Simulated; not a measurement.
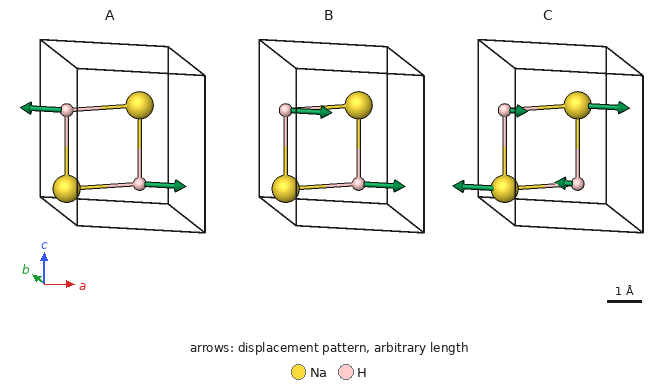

Three optical modes of a crystal of NaH (a generated structure) at the zone centre, in no order (one member of each degenerate set). The green arrows are the displacements of the atoms (eigenvector over the root of the mass), of arbitrary overall length and sign. Style: ball-and-stick. Shown: the conventional cell, slightly off an axis. Lengths and directions refer to the drawn axes.

These are results of DFT PBE, scalar-relativistic, plane waves, PAW, not measurements. Settings: plane-wave cutoff 420 eV; k-point mesh 8 × 8 × 6; occupations fixed; no spin polarisation.

Frequencies are those without the non-analytic (LO–TO) term.

Order them from the lowest to the highest frequency (imaginary ones first).

Answer. C (143 cm⁻¹), B (629 cm⁻¹), A (728 cm⁻¹). C, E₂g: All motion is along a; atoms of one kind move against one another, with no net shift of any sublattice; it mainly bends the H–Na bonds; the kinetic energy is shared as Na 99 %, H 1 %. B, E₁u: The Na atoms hardly move; the H sublattice moves as a whole against them, along a; it stretches short H–Na bonds (2.29 Å); the kinetic energy is shared as H 96 %, Na 4 %. A, E₂g: The Na atoms hardly move; all motion is along a; atoms of one kind move against one another, with no net shift of their sublattice; it stretches short H–Na bonds (2.29 Å); the kinetic energy is shared as H 99 %, Na 1 %.

The PBE phonon run behind this took 14 min of wall time on one thread of Intel Xeon at 2.7 GHz, with a peak memory of 0.92 GiB. The command was `dft run input.yaml --threads 1 --pin off --max-ram 2560MiB --backend cpu --events-out ev --progress --plain --runs-dir out`. The host was shared, and the program was a development build.
